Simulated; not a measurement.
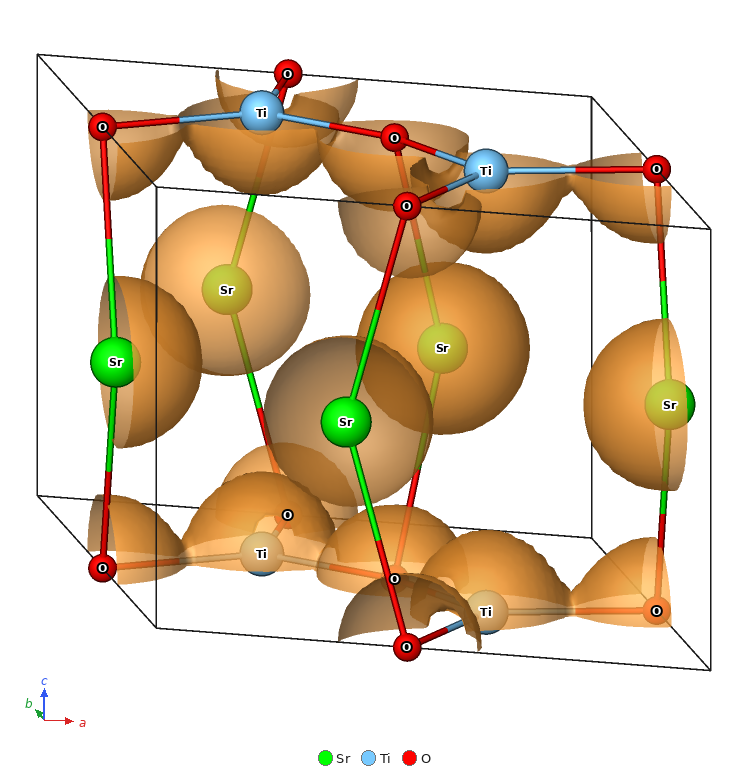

Sr3Ti2O3. Isosurface of the valence electron density at 0.6 e/Å³ (orange), seen slightly off an axis. Sticks mark near contacts.

Space group P-62m; a cell that goes back to a database of computed crystals (as listed there, or changed since), not necessarily the ambient phase; a generated structure, not necessarily the stable one; spin-polarised.

The calculation used DFT PBE, scalar-relativistic, plane waves, PAW.

In a PAW calculation such maps are meaningful between the atoms, not at the nuclei.

```
Sr Ti O
1.0
     6.67581    0.00000    0.00000
    -3.33791    5.78142    0.00000
     0.00000    0.00000    5.19069
Sr Ti O
3 2 3
Cartesian
  2.2859 0.0000 2.5953
  2.1950 3.8018 2.5953
  -1.1429 1.9796 2.5953
  0.0000 3.8543 0.0000
  3.3379 1.9271 0.0000
  3.0221 0.0000 0.0000
  1.8268 3.1642 0.0000
  -1.5111 2.6172 0.0000
```

Q: Which contacts does the surface bridge?

A: At this value the density is joined into sheets; it holds about 75 % of the electrons treated as valence (semicore included). It bridges the shortest Ti–O (1.95 Å) contacts, where the density stays above the isovalue. It is pinched off along the shortest Sr–O (2.70 Å) contacts. On the grid the lowest density along these lines, outside the cores, is 0.69 e/Å³ (Ti–O, 1.95 Å) and 0.16 e/Å³ (Sr–O, 2.70 Å).

Q: Metal or insulator at this level of theory?

A: It has no gap at the Fermi level in this calculation; for some compounds with open d or f shells that is a failure of the functional, or of the magnetic order tried, and not a property.

Q: How much charge does the calculation move between the atoms?

A: Electrons move from Sr and Ti towards O. Bader charges: Sr +0.80, Ti +0.92 and O −1.39 e.

Cost: the run behind this (8 atoms in its input, 3 SCF iterations) took 7.2 min (wall time) on one thread of Arm Neoverse V1, with a peak memory of 1.4 GiB. The command was `dft run input.yaml --threads 1 --pin off --max-ram 2560MiB --backend cpu --events-out ev --progress --plain --runs-dir out`. The host was shared, and the program was a development build.
